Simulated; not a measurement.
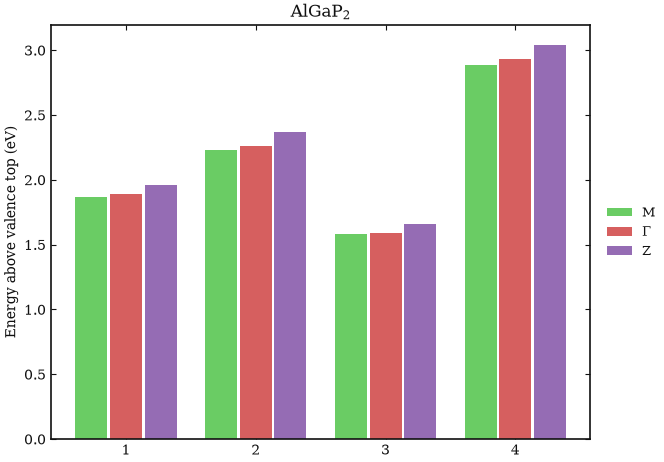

Lowest conduction level at each named k point, counted from the valence-band top at Γ, by several methods on one cell of AlGaP₂ (ordered alloy on zincblende lattice), space group P-4m2, 8 atoms in the cell, relaxed with r2SCAN; a = 3.867 Å, c = 10.918 Å (tetragonal axes). All runs are without spin-orbit coupling and carry no moments.

Q: Which column is which method? They are r2SCAN, PBE, HSE06 and PBE0.

A: 1 is r2SCAN; 2 is HSE06; 3 is PBE; 4 is PBE0.

| method | program | M (eV) | Γ (eV) | Z (eV) |
| --- | --- | --- | --- | --- |
| PBE | unnamed code | 1.58 | 1.59 | 1.66 |
| r2SCAN | unnamed code | 1.87 | 1.89 | 1.96 |
| HSE06 | unnamed code | 2.23 | 2.26 | 2.37 |
| PBE0 | unnamed code | 2.89 | 2.93 | 3.04 |

Q: Does PBE0 shift these levels rigidly from PBE?

A: The shifts are +1.31 eV at M, +1.34 eV at Γ and +1.38 eV at Z, and at points that aren't plotted +1.51 eV (X), +1.57 eV (R) and +1.38 eV (A): over the named points that both runs hold, a spread of 0.26 eV on a mean of 1.42 eV, so one shift describes them only roughly.

Settings. PBE: built-in PAW set, 6×6×2 k mesh, 420 eV cutoff, Fermi-Dirac smearing of 0.02 eV. r2SCAN: built-in PAW set, 6×6×2 k mesh, 500 eV cutoff, fixed occupations. HSE06: built-in PAW set, 4×4×2 k mesh, 420 eV cutoff, fixed occupations. PBE0: built-in PAW set, 4×4×2 k mesh, 420 eV cutoff, fixed occupations.

The cell was built by a generator and needn't be a form met in nature. r2SCAN, HSE06 and PBE0: the PAW data sets were made with another functional. LDA, GGA and most meta-GGA functionals understate gaps. HSE06 and PBE0: the k mesh is thin for exact exchange.

Wall-clock times with 8 atoms in the input: r2SCAN single point, 9.2 s on 2 threads; PBE band structure, 11 s on 2 threads; PBE0 single point, 37 s on one NVIDIA H100 GPU, with 2 threads; HSE06 single point, 40 s on one NVIDIA H100 GPU, with 2 threads. They ran on 2 threads of AMD EPYC 7R13 (Zen 3), plus one NVIDIA H100 GPU for 2 of the runs. This isn't a like-for-like benchmark. The hosts were shared, so the times are rough. The program was a development build.
